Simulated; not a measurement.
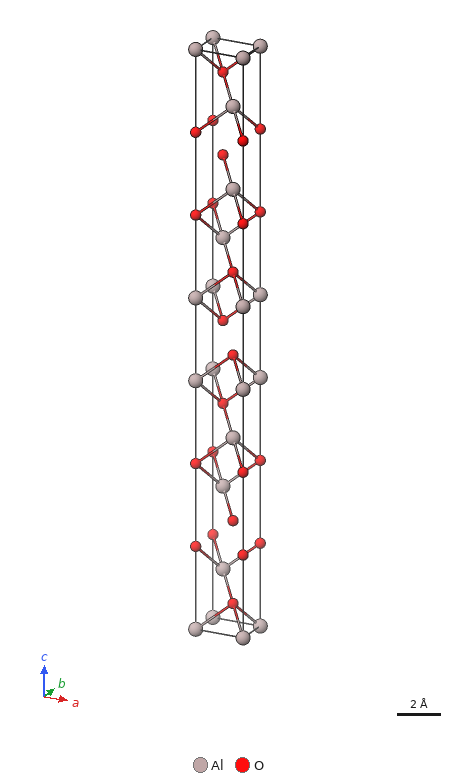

*The structure (ball-and-stick view of the cell 3 times as large as that of the calculation, set on its symmetry axes, seen slightly off an axis).*

# Run report: Al₃O₄, single-point calculation

Al₃O₄ (R-3m, 7 atoms in the cell), computed with DFT PBE, scalar-relativistic, plane waves, PAW, spin-polarised.

The structure was made by swapping elements on the sites of another compound; it need not be a known phase. It belongs to a series of runs on one base structure; here: anti-Sn4As3 type (R-3m, No. 166).

## The program's output
```
basis.fft_grid_basis auto: the FFT boxes are laid along the combinations [[1, 0, -1], [0, 1, -1], [0, 0, 1]] of the cell's own vectors, 3.145, 3.145 and 9.421 Å long. The dense box has 24×24×64 points. Along the cell's own vectors, as sized, it would have 64×64×64, 7.11 times as many. Of the 12 symmetry operations that the crystal satisfies within crystal.symmetry.tolerance (time reversal apart; of a slab, those that keep its plane) the dense box along the cell's own vectors carries 12, and the one as laid loses 8 of those. basis.fft_grid_basis: typed keeps the cell's own vectors: state it where this run's energies or levels are differenced outside the engine with another run's, or held beside a run that keeps those vectors.
Engine: dft, x86_64-unknown-linux-gnu
Pseudopotentials: kind: paw
Pseudopotential: Al, paw, valence charge 3, recommended cutoff 420 eV (normal), Al.paw
Pseudopotential: O, paw, valence charge 6, recommended cutoff 420 eV (normal), O.paw
Functional definition: PBE
  parameter kappa = 0.804
  parameter beta = 0.06672455060314922
  exchange = pbe_x(kappa = kappa, mu = beta*pi^2/3)
  correlation = pbe_c(beta = beta)
Crystal: 7 atoms, lattice volume = 79.201 Å³
Basis set: ecut = 420 eV, 1543 PW (Γ), FFT grids on a1−a3, a2−a3, a3, exchange–correlation on 48×48×128 points (8 copies of the dense FFT grid, shifted against one another)
Bands: 26, of which v1, the nominal top of the filled ones, is band 17 counted from 1 (16 counted from 0)
Symmetry: 12 space group operations
Space group: R-3m (ITA 166), of the structure as read, at distance tolerance 4.3e-5 Å
Magnetic group: BNS 166.97 (UNI 1327), of the structure as read, at distance tolerance 4.3e-5 Å
k-points: 32 of 216
Non-local potential: Al, projectors of the file, l = 0: 2, l = 1: 2, l = 2: 1
Non-local potential: O, projectors of the file, l = 0: 2, l = 1: 2, l = 2: 1
PAW form: soft (Blöchl's): semilocal exchange-correlation on the pseudo side does not see the compensation charge
PAW one-centre angular grid: Al, 110 points (default); XC on 64 Gauss nodes
PAW one-centre angular grid: O, 110 points (default); XC on 64 Gauss nodes
Initial density: superposition of atomic densities (chi_scale 0.1, normalization cell, long waves 38 % of neutral atoms (reshape's long-wave potential 1.38 eV rms, cloud 1.87 Å wide))
Starting moments: Σ|m| = 4 μB on 4 of 7 sites
Initial wavefunctions: pseudopotential atomic-orbital guess
Functional: x = pbe(κ = 0.804, μ = 0.2195149727645171), c = pbe(β = 0.06672455060314922)
SCF iter   1: F=—  HF=-3880.704252 eV  |F-HF|=—  |Δ(HF+E_count)|=         —  Δρ=8.19e-2 (↑3.83e-2 ↓8.19e-2)  dr2=4.71e0  dr2_m=2.20e0  M=0.362 μB ∫|m|=1.022 μB  β_m=0.30  ethr=3.10e-3  ⟨swp⟩=7.1  Hψ=8470  notcnv=0  defer=6
preconditioner: auto → Kerker (q_TF=auto, 2.358 Å⁻¹)  [metal: Δε(μ)=0.009 eV  Ē_g=13.308 eV  σ=0.100 eV  W_gap=0.05  n_scr=18 (ndim 8)  ℏωp=24.0 eV  f_vac=0.000  D(μ)=1.89/eV (n_scr^D=6)]
spin=Collinear: Kerker preconditioning applied to the charge; magnetization (m = ρ↑ − ρ↓) channel mixes plain (no charge-response kernel on spin).
SCF iter   2: F=—  HF=-3880.618634 eV  |F-HF|=—  |Δ(HF+E_count)|=   8.56e-2  Δρ=5.15e-2 (↑3.83e-2 ↓5.15e-2)  dr2=1.49e0  dr2_m=1.23e0  M=0.289 μB ∫|m|=0.863 μB  β_m=0.30  ethr=3.10e-3  ⟨swp⟩=2.4  Hψ=3135  notcnv=0  defer=201
SCF iter   3: F=—  HF=-3880.678399 eV  |F-HF|=—  |Δ(HF+E_count)|=   5.98e-2  Δρ=3.61e-2 (↑3.61e-2 ↓2.91e-2)  dr2=3.72e-1  dr2_m=6.78e-1  M=0.278 μB ∫|m|=0.747 μB  β_m=0.30  ethr=3.10e-3  ⟨swp⟩=2.3  Hψ=2340  notcnv=0  defer=201
SCF iter   4: F=—  HF=-3880.741349 eV  |F-HF|=—  |Δ(HF+E_count)|=   6.30e-2  Δρ=2.32e-2 (↑2.32e-2 ↓2.24e-2)  dr2=6.43e-2  dr2_m=3.73e-1  M=0.276 μB ∫|m|=0.654 μB  β_m=0.30  ethr=1.13e-3  ⟨swp⟩=2.5  Hψ=2419  notcnv=0  defer=196
SCF iter   5: F=—  HF=-3880.808655 eV  |F-HF|=—  |Δ(HF+E_count)|=   6.73e-2  Δρ=1.76e-2 (↑1.76e-2 ↓1.71e-2)  dr2=1.86e-2  dr2_m=2.16e-1  M=0.264 μB ∫|m|=0.567 μB  β_m=0.30  ethr=1.95e-4  ⟨swp⟩=1.5  Hψ=2073  notcnv=0  defer=176
SCF iter   6: F=—  HF=-3880.849432 eV  |F-HF|=—  |Δ(HF+E_count)|=   4.08e-2  Δρ=1.37e-2 (↑1.31e-2 ↓1.37e-2)  dr2=7.17e-3  dr2_m=1.30e-1  M=0.246 μB ∫|m|=0.492 μB  β_m=0.30  ethr=5.63e-5  ⟨swp⟩=1.7  Hψ=1897  notcnv=0  defer=176
SCF iter   7: F=—  HF=-3880.873410 eV  |F-HF|=—  |Δ(HF+E_count)|=   2.40e-2  Δρ=1.07e-2 (↑1.07e-2 ↓1.04e-2)  dr2=1.59e-3  dr2_m=8.02e-2  M=0.223 μB ∫|m|=0.425 μB  β_m=0.30  ethr=2.17e-5  ⟨swp⟩=2.3  Hψ=2234  notcnv=0  defer=176
Mixer restart at iter 7: flushing history
spin-set hold released at iteration 7 (site moments contracting): the magnetisation degrees of freedom join the quasi-Newton model from the next iteration; the mixer history was flushed
SCF iter   8: F=—  HF=-3880.888928 eV  |F-HF|=—  |Δ(HF+E_count)|=   1.55e-2  Δρ=8.39e-3 (↑8.39e-3 ↓8.37e-3)  dr2=1.41e-3  dr2_m=5.08e-2  M=0.201 μB ∫|m|=0.368 μB  β_m=0.56  ethr=4.83e-6  ⟨swp⟩=2.0  Hψ=2353  notcnv=0  defer=171
SCF iter   9: F=—  HF=-3880.916148 eV  |F-HF|=—  |Δ(HF+E_count)|=   2.72e-2  Δρ=2.17e-3 (↑2.17e-3 ↓1.56e-3)  dr2=4.24e-4  dr2_m=2.51e-3  M=0.102 μB ∫|m|=0.150 μB  β_m=0.79  ethr=4.26e-6  ⟨swp⟩=3.1  Hψ=2905  notcnv=0  defer=171
SCF iter  10: F=—  HF=-3880.918250 eV  |F-HF|=—  |Δ(HF+E_count)|=   2.10e-3  Δρ=8.76e-4 (↑4.25e-4 ↓8.76e-4)  dr2=1.23e-3  dr2_m=1.93e-4  M=0.060 μB ∫|m|=0.072 μB  β_m=0.80  ethr=1.28e-6  ⟨swp⟩=2.5  Hψ=2826  notcnv=0  defer=171
SCF iter  11: F=—  HF=-3880.918449 eV  |F-HF|=—  |Δ(HF+E_count)|=   1.99e-4  Δρ=3.77e-4 (↑3.77e-4 ↓2.66e-4)  dr2=6.71e-5  dr2_m=5.91e-5  M=0.043 μB ∫|m|=0.048 μB  β_m=0.90  ethr=1.28e-6  ⟨swp⟩=2.4  Hψ=2527  notcnv=0  defer=171
SCF iter  12: F=—  HF=-3880.918638 eV  |F-HF|=—  |Δ(HF+E_count)|=   1.89e-4  Δρ=2.18e-4 (↑2.18e-4 ↓1.85e-4)  dr2=8.27e-5  dr2_m=1.11e-5  M=0.023 μB ∫|m|=0.023 μB  β_m=0.81  ethr=2.03e-7  ⟨swp⟩=2.0  Hψ=2682  notcnv=0  defer=171
SCF iter  13: F=—  HF=-3880.918660 eV  |F-HF|=—  |Δ(HF+E_count)|=   2.18e-5  Δρ=8.74e-5 (↑8.71e-5 ↓8.74e-5)  dr2=3.09e-6  dr2_m=4.98e-6  M=0.015 μB ∫|m|=0.015 μB  β_m=0.90  ethr=2.03e-7  ⟨swp⟩=2.2  Hψ=2481  notcnv=0  defer=171
SCF iter  14: F=—  HF=-3880.918687 eV  |F-HF|=—  |Δ(HF+E_count)|=   2.77e-5  Δρ=3.81e-5 (↑3.81e-5 ↓3.75e-5)  dr2=5.26e-8  dr2_m=1.03e-6  M=0.004 μB ∫|m|=0.005 μB  β_m=0.95  ethr=3.03e-10  ⟨swp⟩=9.4  Hψ=9763  notcnv=0
SCF iter  15: F=—  HF=-3880.918690 eV  |F-HF|=—  |Δ(HF+E_count)|=   2.75e-6  Δρ=9.31e-6 (↑4.29e-6 ↓9.31e-6)  dr2=3.34e-7  dr2_m=8.23e-9  M=-0.000 μB ∫|m|=0.000 μB  β_m=0.93  ethr=1.59e-10  ⟨swp⟩=6.1  Hψ=6863  notcnv=0
iter 16 did not close the SCF: its close was put off for a magnetic moment that had not settled (scf_convergence_deferred on its scf_iter line)
SCF iter  16: F=-3880.918690 eV  HF=-3880.918690 eV  |F-HF|=4.00e-8  |Δ(HF+E_count)|=   1.95e-8  Δρ=2.27e-6 (↑2.27e-6 ↓1.91e-6)  dr2=4.23e-8  dr2_m=4.24e-10  M=0.000 μB ∫|m|=0.000 μB  β_m=0.85  ethr=1.59e-10  ⟨swp⟩=1.7  Hψ=4628  notcnv=0
iter 17 did not close the SCF: its close was put off for a magnetic moment that had not settled (scf_convergence_deferred on its scf_iter line)
SCF iter  17: F=-3880.918690 eV  HF=-3880.918690 eV  |F-HF|=3.15e-9  |Δ(HF+E_count)|=   2.22e-9  Δρ=7.51e-7 (↑7.51e-7 ↓4.99e-7)  dr2=3.40e-9  dr2_m=6.83e-11  M=0.000 μB ∫|m|=0.000 μB  β_m=0.86  ethr=1.28e-10  ⟨swp⟩=2.0  Hψ=4072  notcnv=0
SCF iter  18: F=-3880.918690 eV  HF=-3880.918690 eV  |F-HF|=1.00e-11  |Δ(HF+E_count)|=  4.18e-11  Δρ=1.07e-7 (↑1.07e-7 ↓1.02e-7)  dr2=3.01e-11  dr2_m=5.56e-12  M=0.000 μB ∫|m|=0.000 μB  ethr=1.03e-11  ⟨swp⟩=1.0  Hψ=3530  notcnv=0
WARN: the starting moments were not kept: the SCF closed with an absolute magnetisation of 6.0e-6 μB, where they sum to 4 μB in size (4 sites). That is at most 0.1 of that sum. Measured as dr2_m measures the in/out step, that magnetisation stands 2.5e-12 eV from none, at or under the dr2_threshold of 1.0e-7 eV: it is no larger than a step whose dr2_m would equal this threshold. The system may hold no moment; this SCF shows only that its start led to no more than that. To try another start: raise the starting moments (crystal.atoms[].spin, magnetization.per_species, magnetization.initial_magnetization, or on a non-collinear deck that types none of these the spinor_matrix: blocks that start its atoms; where the total moment is fixed, keep their sum and leave initial_magnetization as it is; typed ones take the place of any that the run laid by itself, positive ones on a crystal's lanthanoids without a Hubbard term where scf.initial_density.shell_occupations: [] is typed) or, if the notice of its spin-set hold's release reads "site moments contracting" or "site moments show no strong build", lengthen the hold (scf.mixing.spin_hold: { on: { confirm: 4 } }). Each may lead to a state that holds a moment. A second SCF, from the converged charge density, with the starting moments and any scf.initial_density.shell_occupations laid on it anew, would have followed, and was not run: the deck does not ask for one (magnetization.retry_lost_moments is false, the default). To let it run, set magnetization.retry_lost_moments: true and run the deck again, where that key's refused combinations let it; where memory then withholds it, that run's warning says so.
SCF 1 converged in 18 iterations: F = -3880.918690 eV  dr2 = 3.01e-11
  greatest PAW one-centre occupation: 0.884 electrons in one spin orbital (limit 2), on the O atom at site 4 (counted from 0), in its partial waves of l = 0
```

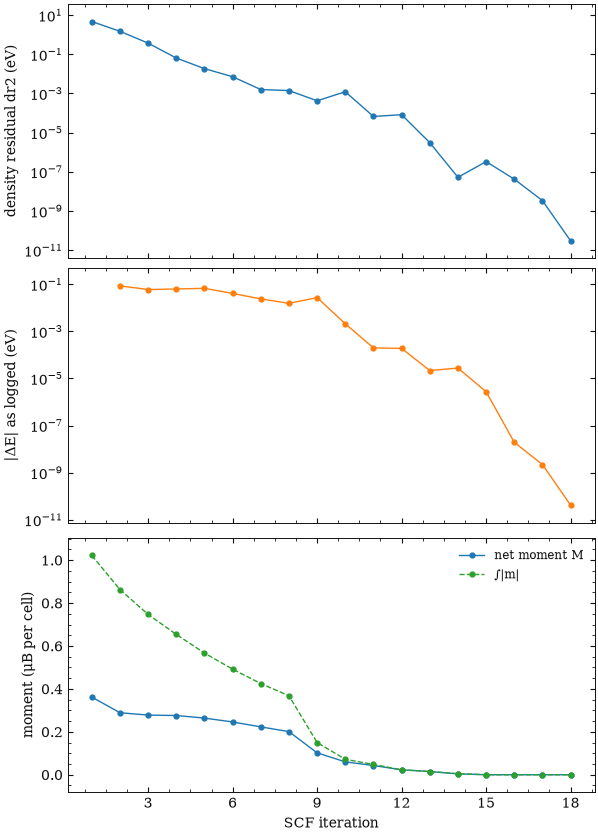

*Convergence of the self-consistent field: density residual dr2, size of the energy change and magnetic moment against the SCF iteration.*

The residual falls unevenly and jumps up by a factor of two or more 2 times on the way down. The net moment goes from 0.4 to 0.0 μB per cell, and ∫|m| falls to zero.

```
SCF converged after 18 iterations
Magnetization: 0.0000 μB (16.5000 up, 16.5000 down)
Absolute magnetization: 0.0000 μB (∫|ρ↑−ρ↓|, with the PAW one-centre terms)
Spin contamination: 0.0000 ħ² per cell (⟨S²⟩ above its minimum at these occupations)
Per-site moments (μB) at R_I (Å): [(1.186372162117097e-6, 0.9263089475473063), (3.214400369091313e-7, 0.9263089475473063), (3.2144003696627705e-7, 0.9263089475473067), (4.8584536998808194e-8, 0.9256364983425452), (4.8584536962821066e-8, 0.9256364983425452), (-1.5099661447671412e-8, 0.9263089475473067), (-1.509966137028404e-8, 0.9263089475473063)]
Free energy (F): -3880.918690 eV
Harris-Foulkes:  -3880.918690 eV  (|F-HF|=1.00e-11)
Internal energy: -3880.906329 eV  (E = F + TS)
E sigma→0 (E₀):  -3880.912509 eV
Entropy (-TS):   -0.012361 eV (-1.766 meV/atom)
Fermi energy:    8.013679 eV
--- Per-component energies (eV) ---
  E_band       = -4.216697
  E_kinetic    = 755.123356
  E_local      = -1486.368024  (includes V_loc(G=0)·N_el)
  E_nonlocal   = 217.346530
  E_hartree    = 558.399593
  E_xc         = -411.800599
  E_vxc        = -460.417735  (∫ρ·V_xc dr)
  E_paw        = -2027.652990  (= ΣΔE_a)
  E_vpaw       = -146.709289  (= ΣTr[D̂ρ^β])
  E_aug_tail   = 0.009181  (compensation charges beyond the density's cutoff)
  E_ewald      = -1485.963375
  E_smearing   = -0.012361  (= −TS)
  E_closure    = -0.000000  (closes the sum)
  Σ components = -3880.918690   (vs F -3880.918690, Δ=0.00e0)
--- Forces (eV/Å), atoms counted from 1 ---
  atom   1  Al     0.00000000     0.00000000     0.00000000
  atom   2  Al     0.00000000    -0.00000000    -5.79977462
  atom   3  Al     0.00000000     0.00000000     5.79977462
  atom   4  O      0.00000000     0.00000000     7.90724067
  atom   5  O      0.00000000    -0.00000000    -7.90724067
  atom   6  O      0.00000000    -0.00000000    -0.69731324
  atom   7  O      0.00000000     0.00000000     0.69731324
  max |Σ_I F_I| component: 2.55e-15 eV/Å
--- Stress (GPa, compression-positive) ---
      -14.747254       0.000000       0.000000
        0.000000     -14.747254      -0.000000
        0.000000      -0.000000     -24.691609
  P = ⅓ Tr σ = -18.0620 GPa (-180.620 kbar)
--- Band table (eV; the first three rows and the last of 64) ---
  k-point 0 ↑: bands = ["-13.6519", "-13.1401", "-10.0310", "-7.9085", "-1.4646", "0.7960", "2.4050", "2.4050", "2.6061", "2.6061", "3.0929", "5.2677", "6.1696", "6.3501", "6.3501", "7.5924", "7.5924", "7.8627", "10.4288", "12.3897", "12.9730", "14.8003", "14.8003", "16.3546", "16.3546", "16.8962"]
  k-point 1 ↑: bands = ["-13.4611", "-13.0068", "-9.8119", "-7.8946", "-1.1807", "0.5100", "1.0107", "1.6735", "2.1608", "2.4625", "4.2431", "4.6831", "5.9434", "6.0538", "6.6391", "7.5153", "7.6334", "8.7557", "10.7002", "12.2224", "12.9780", "13.4975", "14.1348", "14.9855", "15.6051", "16.6861"]
  k-point 2 ↑: bands = ["-13.0277", "-12.7377", "-9.2632", "-7.9629", "-1.1747", "-0.6206", "0.2239", "1.4406", "1.7488", "2.1631", "3.5941", "4.3180", "5.5552", "5.5878", "6.8285", "7.6028", "8.1285", "8.8959", "10.8881", "11.7531", "11.9705", "12.6047", "13.8720", "14.3733", "14.8144", "15.8718"]
  k-point 31 ↓: bands = ["-13.6487", "-13.1453", "-10.0219", "-7.9209", "-1.4041", "0.6352", "2.4055", "2.4055", "2.6053", "2.6053", "3.5067", "4.5615", "6.3511", "6.3511", "6.9864", "7.3980", "7.5914", "7.5914", "10.7306", "11.6013", "13.6723", "14.7750", "14.7750", "16.3250", "16.4421", "16.4421"]
--- Löwdin populations: 7 sites ---
  site symbol       q [e]    m [muB]
     0     Al      2.1563     0.0000
     1     Al      2.0782     0.0000
     2     Al      2.0782     0.0000
     3      O      6.5108     0.0000
     4      O      6.5108     0.0000
     5      O      6.7117    -0.0000
     6      O      6.7117    -0.0000
  spilling = 0.007342 (of n_electrons = 33.000000)
```

## File populations.tsv
```
# site	symbol	l	j	q_up	q_dn
# orbitals = lowdin
# n_electrons = 33.000000
# spilling = 0.007342
0	Al	0_3S	-	0.430157	0.430155
0	Al	1_3P	-	0.648009	0.648008
1	Al	0_3S	-	0.375420	0.375420
1	Al	1_3P	-	0.663668	0.663667
2	Al	0_3S	-	0.375420	0.375420
2	Al	1_3P	-	0.663668	0.663667
3	O	0_2S	-	0.923830	0.923830
3	O	1_2P	-	2.331594	2.331594
4	O	0_2S	-	0.923830	0.923830
4	O	1_2P	-	2.331594	2.331594
5	O	0_2S	-	0.899428	0.899427
5	O	1_2P	-	2.456405	2.456406
6	O	0_2S	-	0.899428	0.899427
6	O	1_2P	-	2.456405	2.456406
```

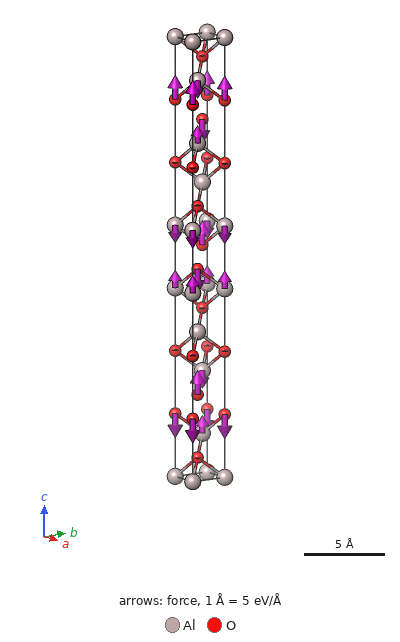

*Forces on the atoms as pink arrows (ball-and-stick view of the cell 3 times as large as that of the calculation, set on its symmetry axes, seen slightly off an axis).*

The largest act on O4, O5 (7.91 eV/Å); Al2, Al3 (5.80 eV/Å). Atoms are counted from 1 in the order of the input and aren't labelled in the picture. The geometry is not a stationary point of this energy.

The run was set up as follows.

## Input file
```yaml
crystal:
  lattice:
    - [1.5726846141, 0.9079898853, 9.2439204669]
    - [-1.5726846141, 0.9079898853, 9.2439204669]
    - [0.0, -1.8159797705, 9.2439204669]
  atoms:
    - { symbol: Al, position: [0.0, 0.0, 0.0] }
    - { symbol: Al, position: [0.5714, 0.5714, 0.5714] }
    - { symbol: Al, position: [0.4286, 0.4286, 0.4286] }
    - { symbol: O, position: [0.8571, 0.8571, 0.8571], spin: 1.0 }
    - { symbol: O, position: [0.1429, 0.1429, 0.1429], spin: 1.0 }
    - { symbol: O, position: [0.7143, 0.7143, 0.7143], spin: 1.0 }
    - { symbol: O, position: [0.2857, 0.2857, 0.2857], spin: 1.0 }
basis:
  ecutwfc: 420
kpoints:
  mp_grid: { grid: [6, 6, 6] }
hamiltonian:
  xc: pbe
scf:
  occupations: { method: gaussian, width: 0.1 }
  lower_state_search: "off"
output:
  forces: true
  stress: true
  eigenvalues: true
  populations: true
magnetization:
  spin_polarized: true
```

Run as:
```bash
dft run input.yaml --threads 1 --pin off --max-ram 2560MiB --backend cpu --events-out ev --progress --plain --runs-dir out
```

## Results in brief

| quantity | value |
| --- | --- |
| outcome | converged |
| space group (tolerance 0.01 Å) | R-3m (166) |
| electrons treated | 33 |
| free energy | −3880.9187 eV |
| Fermi energy | 8.014 eV |
| gap on the k-point mesh | none (metallic) |
| net moment of the cell | 0.00 μB |
| integrated absolute moment | 0.00 μB |
| pressure | −18.06 GPa |
| largest force (length of the vector) | 7.907 eV/Å |
| hardware | 1 thread of Intel Xeon (Granite Rapids), 192 GiB of memory available, shared host |
| wall time | 6.9 s |
| peak memory | 0.42 GiB |

## Notes

Warnings of the run: starting moments were lost or changed. The cell is under a tension of 18.1 GPa at this level, so it is not at its volume of zero pressure.
